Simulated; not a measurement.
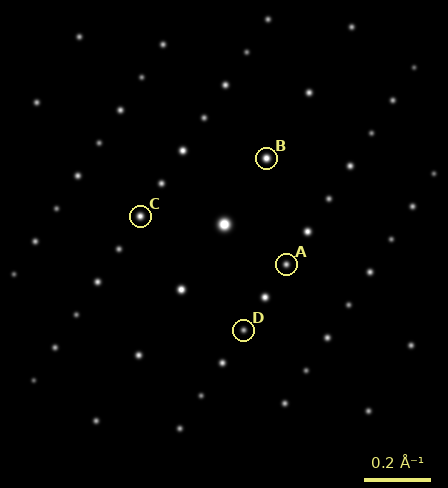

Simulated selected-area electron diffraction pattern (80 kV, kinematic approximation, thin crystal, B = 0.3 Å² for all atoms). The zone axis points towards the electron source and the pattern is seen from the source side.

Crystal: Rb, space group P6_3/mmc (No. 194), a = 5.120 Å, c = 8.429 Å (hexagonal axes). Structure: the end point of a relaxation with DFT, BLYP, plane waves (420 eV) with PAW, scalar-relativistic; the starting structure was generated, so it need not be a known form of this composition.

```
Rb
1.0
     5.11985    0.00000    0.00000
    -2.55993    4.43392    0.00000
     0.00000    0.00000    8.42944
Rb
2
Direct
  0.33333 0.66667 0.25000
  0.66667 0.33333 0.75000
```

Spot A is indexed 0 -1 0 and spot B 0 0 -2.

**What are the indices of the remaining marked spots?**

C = −A − (1/2)B = 0 1 1 (d = 3.924 Å). D = A − B = 0 -1 2 (d = 3.055 Å).

**Which zone axis is this?**

The cross product of A and B is parallel to [100]; every spot obeys hu + kv + lw = 0.

**What are the spacings of A and B and the angle between them?**

d(A) = 4.434 Å, d(B) = 4.215 Å, and the angle is 90.0°.

Run time: the BLYP relaxation behind this (2 atoms in its input) took 5.4 s (wall time) on 2 threads of Arm Neoverse V2. The host was shared, so the time is rough. The program was a development build.
